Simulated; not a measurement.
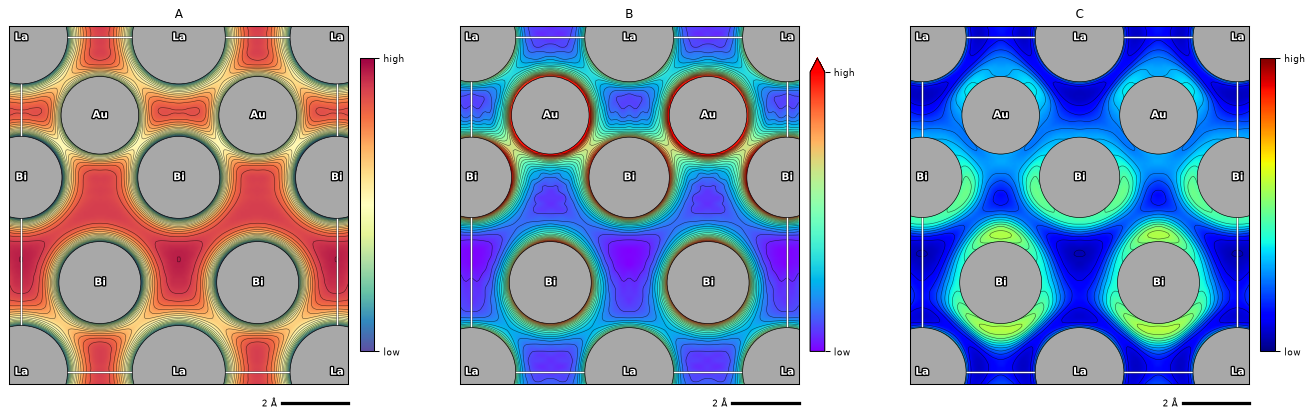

LaBi2Au: 3 fields on the (010) plane of the calculation cell, with unlabelled colour scales. Grey discs cover the atomic cores.

Space group P4/nmm; a generated structure, not necessarily the stable one; built by placing these elements on a known structure type.

The calculation used DFT PBE, scalar-relativistic, plane waves, PAW.

```
La Au Bi
1.0
     0.00000   -9.50407    0.00000
    -9.50407    0.00000    0.00000
     0.00000    0.00000  -10.07611
La Au Bi
8 8 16
Cartesian
  -2.3760 0.0000 -7.3825
  -2.3760 -4.7520 -7.3825
  -7.1281 0.0000 -7.3825
  -7.1281 -4.7520 -7.3825
  -4.7520 -2.3760 -2.6936
  -4.7520 -7.1281 -2.6936
  0.0000 -2.3760 -2.6936
  0.0000 -7.1281 -2.6936
  0.0000 0.0000 -5.0381
  0.0000 -4.7520 -5.0381
  -4.7520 0.0000 -5.0381
  -4.7520 -4.7520 -5.0381
  -2.3760 -2.3760 -5.0381
  -2.3760 -7.1281 -5.0381
  -7.1281 -2.3760 -5.0381
  -7.1281 -7.1281 -5.0381
  -4.7520 -4.7520 0.0000
  -4.7520 0.0000 0.0000
  0.0000 -4.7520 0.0000
  0.0000 0.0000 0.0000
  -2.3760 -2.3760 0.0000
  -2.3760 -7.1281 0.0000
  -7.1281 -2.3760 0.0000
  -7.1281 -7.1281 0.0000
  -2.3760 0.0000 -3.1683
  -2.3760 -4.7520 -3.1683
  -7.1281 0.0000 -3.1683
  -7.1281 -4.7520 -3.1683
  0.0000 -2.3760 -6.9078
  0.0000 -7.1281 -6.9078
  -4.7520 -2.3760 -6.9078
  -4.7520 -7.1281 -6.9078
```

Which field does each panel show? The fields are: electron localisation function, electrostatic potential energy of an electron and valence pseudo-density.

Answer. Panel A: electrostatic potential energy of an electron (low next to the atoms, rising into the space between them). Panel B: valence pseudo-density. Panel C: electron localisation function. From the grid: Bi–Au (3.02 Å): ρ at the midpoint is about 0.26 e/Å³; the ELF is about 0.30 at the midpoint (no localised pair shows between them). La–Au (3.34 Å): ρ is about 0.15 e/Å³ halfway; the ELF is about 0.15 at the midpoint (no localised pair shows between them).

The PBE single point behind this (32 atoms in its input) took 5 s of wall time on 8 threads of Arm Neoverse V2, with a peak memory of 1.6 GiB. The command was `dft run input.yaml --threads 8 --pin off --max-ram 14336MiB --backend cpu --events-out ev --progress --plain --runs-dir out`. The host was shared, so the time is rough. The program was a development build.
